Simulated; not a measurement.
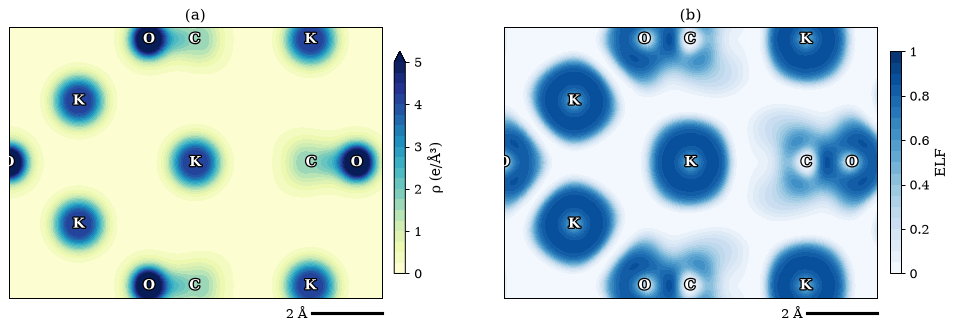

Figure. K$_{2}$CO$_{3}$. (a) valence pseudo-density; (b) ELF on the (100) plane of the conventional cell.

Space group C2/c; not relaxed (largest force 0.7 eV/Å).

These are results of DFT, PBE, plane-wave PAW, default files, scalar-relativistic, not measurements.

```
K C O
1.0
     5.73119    0.00000    0.00000
     0.00000   10.01822    0.00000
    -0.83919    0.00000    7.03763
K C O
8 4 12
Direct
  0.00000 0.33463 0.75000
  0.50000 0.83463 0.75000
  0.00000 0.66537 0.25000
  0.50000 0.16537 0.25000
  0.00000 0.00000 0.00000
  0.50000 0.50000 0.00000
  0.00000 0.00000 0.50000
  0.50000 0.50000 0.50000
  0.00000 0.33290 0.25000
  0.50000 0.83290 0.25000
  0.00000 0.66710 0.75000
  0.50000 0.16710 0.75000
  0.00000 0.20191 0.25000
  0.50000 0.70191 0.25000
  0.00000 0.79809 0.75000
  0.50000 0.29809 0.75000
  0.18301 0.39824 0.20270
  0.68301 0.89824 0.20270
  0.31699 0.89824 0.29730
  0.81699 0.39824 0.29730
  0.31699 0.10176 0.79730
  0.81699 0.60176 0.79730
  0.18301 0.60176 0.70270
  0.68301 0.10176 0.70270
```

Question: Describe what can be read from this map.

Answer: The plane passes through K, C and O nuclei. C–O (1.31 Å): ρ at the midpoint is about 2.7 e/Å³; the ELF peaks at about 0.85 between the atoms. Between the atoms the lowest density in this plane is 0.01 e/Å³. The features right at K lie inside the PAW spheres, where the map follows smoothed inner orbitals and isn't to be read closely.

Question: Metal or insulator at this level of theory?

Answer: It is gapped, with a Kohn–Sham gap of 3.6 eV at the computed k-points (the band edges may lie off the mesh, which would make the gap smaller).

The run behind this (12 atoms in its input) took 16 s on one thread of Arm Neoverse V1. Launch command: `dft run input.yaml --threads 1 --pin off --max-ram 3072MiB --backend cpu --events-out ev --progress --plain --runs-dir out`. The host was shared with other jobs. The program was a development build.
